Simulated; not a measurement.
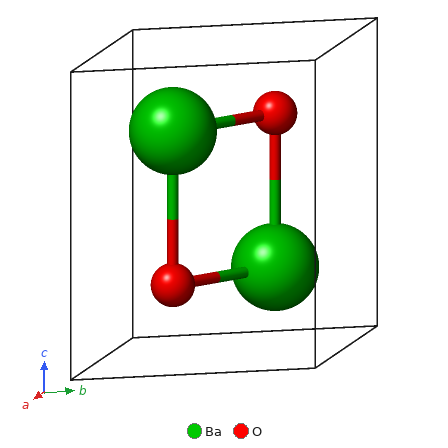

System: BaO, space group P6_3/mmc (No. 194) (cell built by us, not taken from a database). The picture shows the cell.

Starting cell:
```yaml
crystal:
  lattice:
    - [4.49107, 0.00000, 0.00000]
    - [-2.24553, 3.88938, 0.00000]
    - [0.00000, 0.00000, 5.52410]
  atoms:
    - { symbol: Ba, position: [0.33333, 0.66667, 0.25000] }
    - { symbol: Ba, position: [0.66667, 0.33333, 0.75000] }
    - { symbol: O, position: [0.66667, 0.33333, 0.25000] }
    - { symbol: O, position: [0.33333, 0.66667, 0.75000] }
```

Method: Born effective charges by linear response at the zone centre, in units of the proton charge, Cartesian axes of the given cell; DFT, PBEsol, plane waves, PAW. Level: PBEsol, no spin polarisation.

- periodic directions: 3
- potentials: PAW
- wave cutoff: 420 eV
- k mesh: 6×6×4

What does the calculation give for the mean Born effective charge of each atom? The cases: Ba 1; Ba 2; O 1; O 2.

All are equal in size, 2.49 e, and the charges add up to 0.00 e. Ba 1, Ba 2, O 1 and O 2 are equally anisotropic; for Ba 1: its diagonal components run from 2.42 to 2.63 e.

```
atom  mean Born effective charge (e)  Born charge xx (e)  Born charge zz (e)
Ba 1                            2.49               2.418               2.627
Ba 2                            2.49               2.418               2.627
 O 1                           -2.49              -2.418              -2.627
 O 2                           -2.49              -2.418              -2.627
```

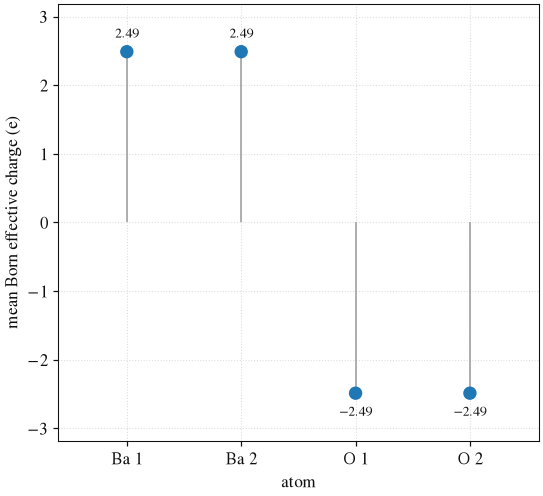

Keep in mind: response not fully shown to be converged on the k mesh.

Run time: the PBEsol phonon run behind this needed 2.3 min of wall time on 2 threads (processor not recorded). Launch command: `dft run input.yaml --threads 2 --pin off --max-ram 2211MiB --backend cpu --events-out ev --progress --plain --runs-dir out`. The program was a development build.
